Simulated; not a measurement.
System: Cs$_{2}$SnH$_{6}$O$_{12}$.

```yaml
crystal:
  lattice:
    - [7.55750, 0.00000, 0.00000]
    - [-3.77875, 6.54499, 0.00000]
    - [0.00000, 0.00000, 5.10500]
  atoms:
    - { symbol: Cs, position: [0.66667, 0.33333, 0.61178] }
    - { symbol: Cs, position: [0.33333, 0.66667, 0.38822] }
    - { symbol: Sn, position: [0.00000, 0.00000, 0.50000] }
    - { symbol: H, position: [0.29782, 0.02697, 0.99951] }
    - { symbol: H, position: [0.97303, 0.27085, 0.99951] }
    - { symbol: H, position: [0.72915, 0.70218, 0.99951] }
    - { symbol: H, position: [0.70218, 0.97303, 0.00049] }
    - { symbol: H, position: [0.02697, 0.72915, 0.00049] }
    - { symbol: H, position: [0.27085, 0.29782, 0.00049] }
    - { symbol: O, position: [0.26346, 0.18810, 0.27053] }
    - { symbol: O, position: [0.81190, 0.07536, 0.27053] }
    - { symbol: O, position: [0.92464, 0.73654, 0.27053] }
    - { symbol: O, position: [0.73654, 0.81190, 0.72947] }
    - { symbol: O, position: [0.18810, 0.92464, 0.72947] }
    - { symbol: O, position: [0.07536, 0.26346, 0.72947] }
    - { symbol: O, position: [0.36278, 0.07543, 0.17848] }
    - { symbol: O, position: [0.92457, 0.28734, 0.17848] }
    - { symbol: O, position: [0.71266, 0.63722, 0.17848] }
    - { symbol: O, position: [0.63722, 0.92457, 0.82152] }
    - { symbol: O, position: [0.07543, 0.71266, 0.82152] }
    - { symbol: O, position: [0.28734, 0.36278, 0.82152] }
```

Space group P-3; computed pressure about 2 GPa in this cell.

Level of theory: DFT, PBE, plane-wave PAW, default files, with spin-orbit coupling.

> What will maps of the valence pseudo-density and electron localisation function show?

O–H (1.01 Å): ρ is about 3.6 e/Å³ halfway; the ELF climbs to about 0.95 towards the hydrogen, as it does in any bond to H (a covalent bond by its length).

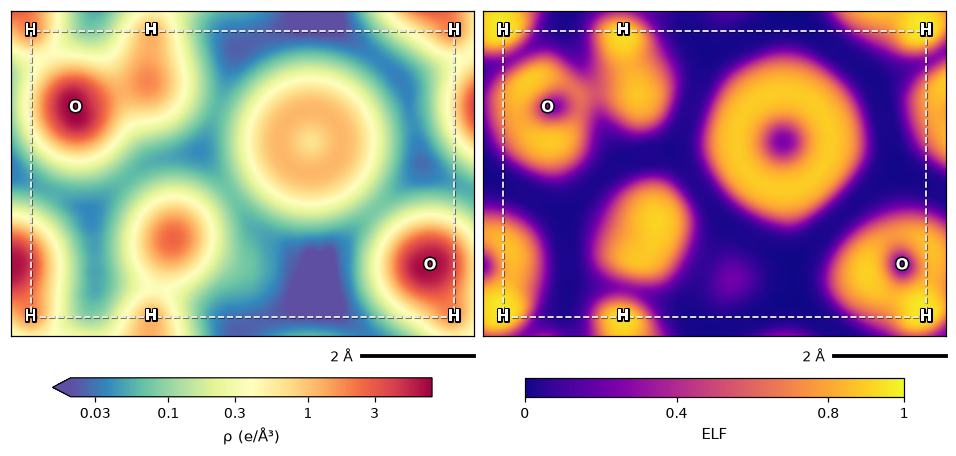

Computed valence pseudo-density and electron localisation function on the (010) plane of the conventional cell, in this order. Atoms just off the plane (Cs, 0.4 Å away and O, 0.5 Å away) can leave unmarked features too.

Core electrons are frozen (PAW), and the valence fields are smoothed inside the atomic spheres.

Timing: the run behind this (21 atoms in its input) took 8.6 min (wall time) on one thread of Arm Neoverse V2. Command: `dft run input.yaml --threads 1 --pin off --max-ram 3072MiB --backend cpu --events-out ev --progress --plain --runs-dir out`. The host was shared, and the program was a development build.
